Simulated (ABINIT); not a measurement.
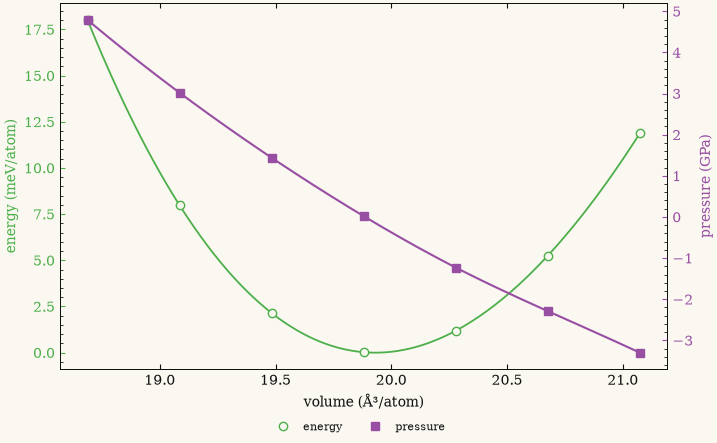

The figure shows the energy and pressure against volume for GaAs, space group P4/mmm (No. 123) (cell built by us, not taken from a database).

Cell as given: a = 3.810 Å, b = 3.810 Å, c = 2.739 Å, α = 90.00°, β = 90.00°, γ = 90.00°; 2 atoms.

How it was computed, with ABINIT 10.8.3: plane-wave DFT, no spin polarisation; energies at scaled volumes of the given cell, shape and fractions fixed, counted from the fit's minimum, third-order Birch-Murnaghan fit. Level: PBE.

k mesh 7×7×10; occupations Fermi–Dirac; smearing width 0.05 eV; potentials JTH PAW PBE v2.0; wave cutoff 462.6 eV; program settings ecut fine grid 925.187 eV.

Give the values behind the plot as a table.

| volume (Å³/atom) | energy (meV/atom) | pressure (GPa) |
| --- | --- | --- |
| 18.69 | 18.01 | 4.79 |
| 19.09 | 8.00 | 3.02 |
| 19.48 | 2.14 | 1.44 |
| 19.88 | 0.01 | 0.02 |
| 20.28 | 1.19 | −1.23 |
| 20.68 | 5.25 | −2.29 |
| 21.07 | 11.87 | −3.30 |

Limits of the calculation: pressures at fixed basis lie under the slope of the energies; the atomic fractions, and in a volume scan the shape, are frozen while scaling, which makes layered, chain and framework solids too stiff.

The PBE equation of state behind this (2 atoms in its input) took 2.8 min of wall time on one thread of Arm Neoverse V1. The command was `abinit run.abi > log 2>&1`. The host was shared with other jobs, which can slow a run.
